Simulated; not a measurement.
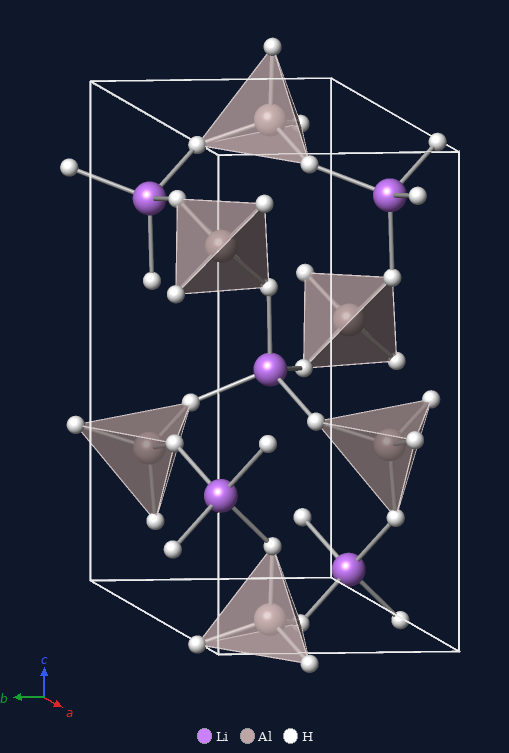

Polyhedral representation of a periodic structure, projected from a general direction. The lines enclose the conventional unit cell; boundary atoms appear with their images. Some atoms of the next cells are drawn as well.

LiAlH4, space group P3_121 (No. 152), a = 5.07 Å, b = 5.07 Å, c = 11.30 Å, α = 90.00°, β = 90.00°, γ = 120.00°.

The calculation: DFT PBE, scalar-relativistic, plane waves, PAW, with a 420 eV plane-wave basis, a 6×6×2 grid in reciprocal space, no spin polarisation.

**Does the calculation give a band gap?**

An insulator at this level, with a gap of 5.53 eV on the k-mesh (the true edges may lie between mesh points, so the gap can be somewhat smaller).

The structure comes from a structure type filled with these elements by a generator (whether the compound takes this form wasn't checked). The final geometry of a relaxation with DFT PBE, scalar-relativistic, plane waves, PAW is shown.

The PBE cell relaxation behind this (18 atoms in its input) took 68 s on one thread of Arm Neoverse V1, with a peak memory of 0.44 GiB. Launch command: `dft run input.yaml --threads 1 --pin off --max-ram 2560MiB --backend cpu --events-out ev --progress --plain --runs-dir out`. The host was shared, and the program was a development build.
